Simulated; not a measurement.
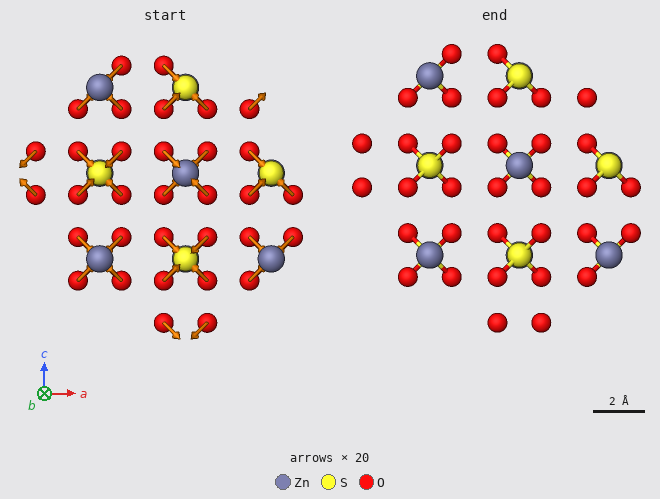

The structure of a crystal of ZnSO4 (a generated structure, set up in F-43m) (coarse preliminary run) before (left) and after (right) a relaxation, at one scale. The orange arrows give the displacements (the part carried along by the change of the cell is left out), magnified 20 times.

Style: ball-and-stick. Shown: the atoms within 5.8 Å of the atom that moves most (axes of the conventional cell (4 times the calculation's cell)), along the b axis. Lengths and directions refer to the drawn axes.

The calculation used DFT PBE, scalar-relativistic, plane waves, PAW.

Input file:
```yaml
crystal:
  lattice:
    - [0.0, 3.3724366, 3.3724366]
    - [3.3724366, 0.0, 3.3724366]
    - [3.3724366, 3.3724366, 0.0]
  atoms:
    - { symbol: Zn, position: [0.5, 0.5, 0.5] }
    - { symbol: S, position: [0.0, 0.0, 0.0] }
    - { symbol: O, position: [0.61899999, 0.127, 0.127] }
    - { symbol: O, position: [0.127, 0.127, 0.127] }
    - { symbol: O, position: [0.127, 0.61899999, 0.127] }
    - { symbol: O, position: [0.127, 0.127, 0.61899999] }
basis:
  ecutwfc: 420
kpoints:
  mp_grid: { grid: [4, 4, 4] }
hamiltonian:
  xc: pbe
scf:
  occupations: { method: gaussian, width: 0.1 }
  lower_state_search: "off"
output:
  forces: true
  stress: true
  eigenvalues: true
relax:
  adjacent_minimum: "off"
  f_tol: 0.04
  max_steps: 70
  cell: { stress_tol: 0.4 }
```

Launched with:
```bash
dft run input.yaml --threads 1 --pin off --max-ram 2560MiB --backend cpu --events-out ev --progress --plain --runs-dir out
```

### Describe what moved and what it gained.

Over 5 accepted moves (7 points after the start) the energy falls by 52.7 meV per atom. The largest force component goes from 0.37 to 0.0043 eV/Å. The pressure goes from 8.59 to 0.27 GPa. At 2 points the geometry stayed and the basis and grid were re-selected for the new cell (energy shift of 11.0 meV per atom at most each time). The largest moves relative to the cell, 0.057 Å, are those of O3, O4, O5 and O6. O6 goes along [1 1 1]. S and Zn stay in place. The volume changes by +14.1 %, with a = b = c 6.745 → 7.047 Å (+4.5 %). Near-neighbour distances that change, for instance: S2–O3 1.484 → 1.493 Å. The space group stays F-43m (No. 216). The run took 17 s on 1 thread of Arm Neoverse V2, with other jobs on the host, peak memory 0.32 GiB.
